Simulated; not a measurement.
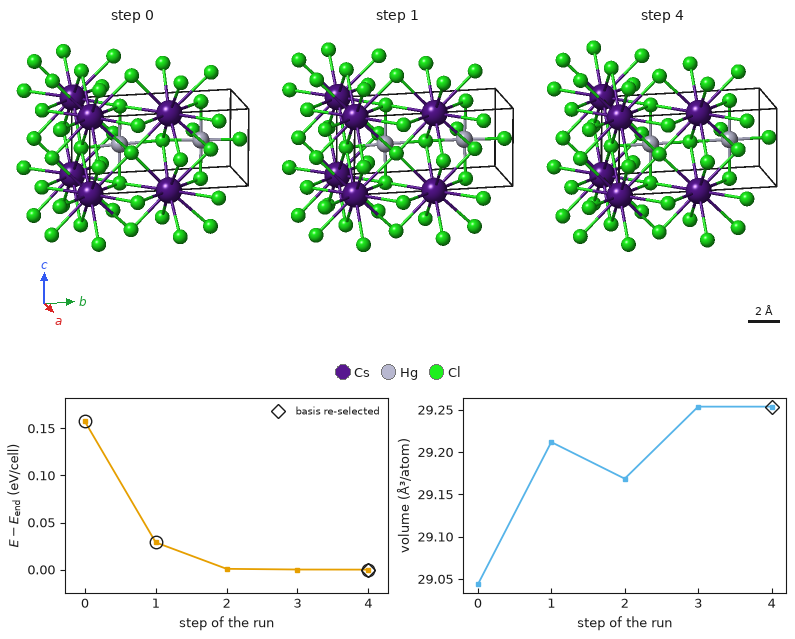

Frames of a relaxation of solid CsHgCl3 (built on the cubic perovskite type), marked on the history of the run. The picture is a ball-and-stick view of the cell of the calculation, seen slightly off an axis.

Case: shaken.

The calculation used DFT, PBEsol, plane waves, PAW. Set-up: plane-wave cutoff 420 eV; k-point mesh 4 × 2 × 4; occupations fermi dirac; smearing width 0.05 eV; no spin polarisation; cell and atoms relaxed; force threshold 0.01 eV/Å; at most 120 steps.

Describe the path.

Answer. Over 3 accepted moves (4 points after the start) the energy falls by 0.157 eV per cell of the calculation. Largest force component: 0.89 eV/Å at the start, 0.0011 eV/Å at the end. Pressure: 0.64 GPa at the start and −0.02 GPa at the end. At 1 point the geometry stayed and the basis and grid were re-selected for the new cell (energy shift of 0.1 meV per cell of the calculation at most each time). The largest move relative to the cell is that of a Cl atom, 0.15 Å roughly along [0 −1 −2]. By element the largest moves are Cl 0.15 Å, Cs 0.11 Å, Hg 0.11 Å. Cell: a 5.260 → 5.268 Å (+0.1 %), b 10.592 → 10.545 Å (−0.4 %), c 5.214 → 5.267 Å (+1.0 %), α 89.9° → 90.0°, β 88.9° → 90.0°, γ 89.1° → 90.0°. Volume +0.7 %. Some distances before and after: Cl–Hg 2.869 → 2.637 Å, Cl–Cs 3.514 → 3.723 Å, Cl–Cs 3.897 → 3.725 Å, Cl–Cs 3.571 → 3.726 Å. Among the angles between lasting bonds that change: Hg–Cl–Hg 171.3° → 179.9°, Cl–Hg–Cl 171.3° → 179.9°, Cs–Cl–Cs 173.4° → 180.0°. The space group (tolerance 0.01 Å) goes from P1 (No. 1) to Pm-3m (No. 221). Energy changes below include the shifts from bases selected anew. From step 0 to 1: a Cl atom moves most (0.18 Å), volume +0.6 %, energy −0.129 eV per cell of the calculation. From step 1 to 4: a Hg atom moves most (0.12 Å), volume +0.1 %, energy −28.9 meV per cell of the calculation.

The PBEsol relaxation behind this (10 atoms in its input) took 70 s of wall time on 2 threads of Arm Neoverse V1, with a peak memory of 0.65 GiB. Launch command: `dft run input.yaml --threads 2 --pin off --max-ram 2211MiB --backend cpu --events-out ev --progress --plain --runs-dir out`. The host was shared, so the time is rough. The program was a development build.
